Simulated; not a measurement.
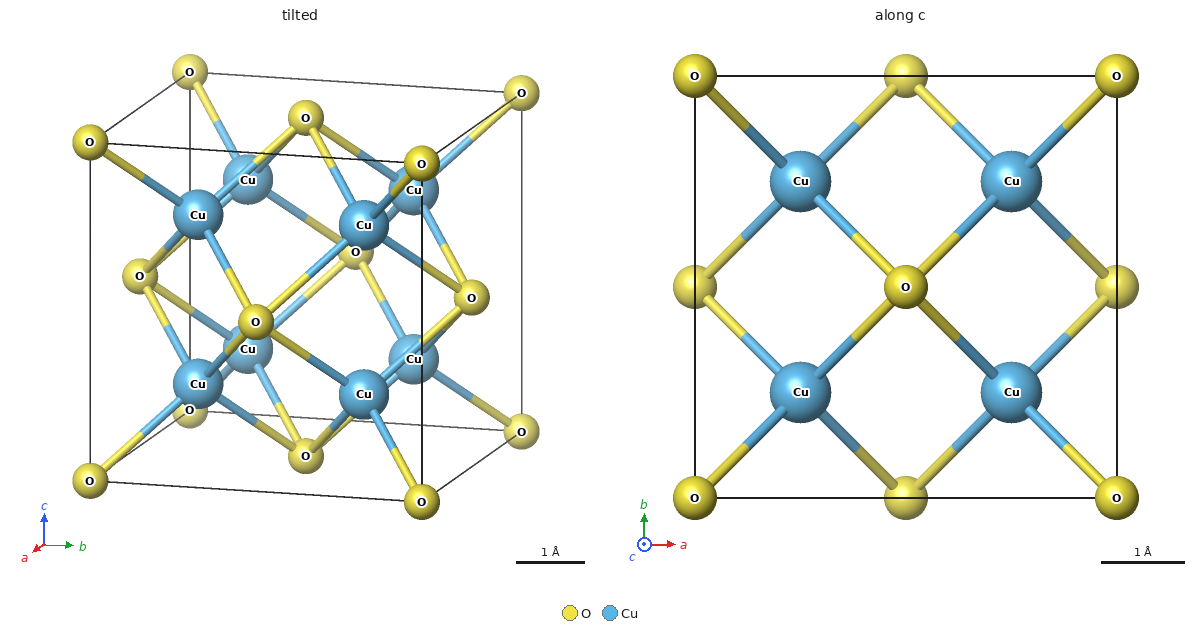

Crystal structure, ball-and-stick style, seen slightly off an axis and along the c axis. Atoms at the boundary of the conventional unit cell (the box) are drawn once for each face, edge or corner they touch.

Cu$_{2}$O, antifluorite, space group Fm-3m (No. 225), a = 5.093 Å, b = 5.093 Å, c = 5.093 Å, α = 90.00°, β = 90.00°, γ = 90.00°. The structure comes from a structure type filled with these elements by a generator (whether the compound takes this form wasn't checked). Earlier steps of the study, as a rule a relaxation of our own, may have changed the cell and positions, so they can lie some per cent off the listed ones. It was run through an electronic-structure code as a DFT input.

This one geometry was computed with an electronic-structure code (DFT, plane waves, PAW) at three levels of theory: r2SCAN, PBE and LDA. It was relaxed beforehand with r2SCAN.

### Which level gives the highest pressure at this volume, and what does that say about its equilibrium volume?

Highest: PBE (5.9 GPa), which points to the largest equilibrium volume. Lowest, with the smallest volume: LDA (-8.1 GPa). Levels within 0.5 GPa of each other can't be told apart.

### How does the band gap change with the level of theory?

All levels give a metal.

### Collect the results in a table.

| level | cutoff (eV) | k-mesh of the run's cell | gap (eV) | pressure (GPa) |
| --- | --- | --- | --- | --- |
| r2SCAN | 500 | 8×8×8 | metal | 0.0 |
| PBE | 420 | 8×8×8 | metal | 5.9 |
| LDA | 420 | 8×8×8 | metal | -8.1 |

Gaps are taken on the k-mesh, the band path or extra points of each run.

Wall time of the runs with 3 atoms in the input: LDA single point, 1.7 s; PBE band structure, 1.9 s; r2SCAN single point, 3.5 s. They ran on 2 threads of Arm Neoverse V1. Launch command: `dft run input.yaml --threads 2 --pin off --max-ram 2211MiB --backend cpu --events-out ev --progress --plain --runs-dir out`. The times give a sense of scale, and aren't a controlled comparison. The hosts were shared with other jobs. The program was a development build.
